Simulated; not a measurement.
Consider GaN.

```xyz
6
Lattice="2.2939 0.0000 -2.2939 -2.2939 2.2939 0.0000 4.4604 4.4604 4.4604" Properties=species:S:1:pos:R:3 pbc="T T T"
Ga    2.2459    2.2458   -0.0481
Ga    2.2034    4.4973    2.2034
Ga    4.4548    4.4548    4.4548
N     1.1207    1.1207    1.1207
N     3.3721    3.3721    1.0782
N     3.3296    5.6236    3.3297
```

Space group R3m; started from the zincblende prototype, which need not be the ambient phase; changed on purpose from its base cell (epitaxial 111 strain +2.0%); computed pressure about −6 GPa in this cell.

These are results of an electronic-structure code, DFT, HSE06, plane waves, PAW, not measurements.

What will maps of the valence pseudo-density and electron localisation function show?

Answer. Ga–N (1.95 Å): the density is about 0.75 e/Å³ at the midpoint; the ELF peaks at about 0.85 in the valence shell of N, 0.7 Å from its nucleus, and is about 0.50 at the midpoint.

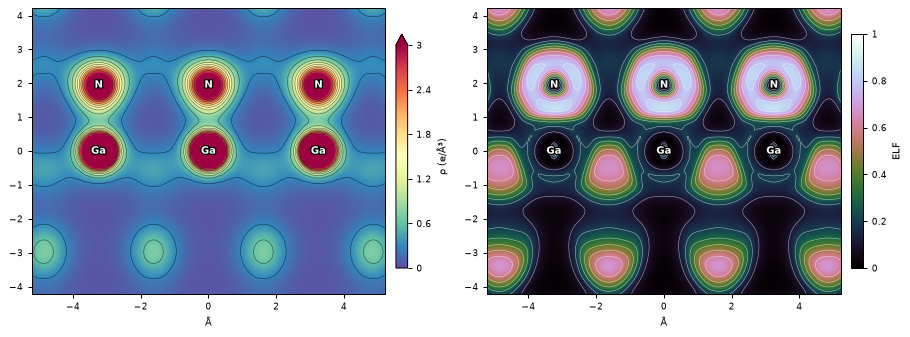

Computed valence pseudo-density and electron localisation function on the (100) plane of the conventional cell, in this order. Atoms just off the plane (Ga, 0.9 Å away and N, 0.9 Å away) can leave unmarked features too.

In a PAW calculation such maps are meaningful between the atoms, not at the nuclei.

Timing: the HSE06 single point behind this (2 atoms in its input) took 15 s of wall time on one NVIDIA H100 GPU, with 2 threads of AMD EPYC 7R13 (Zen 3). The host was shared with other jobs. The program was a development build.
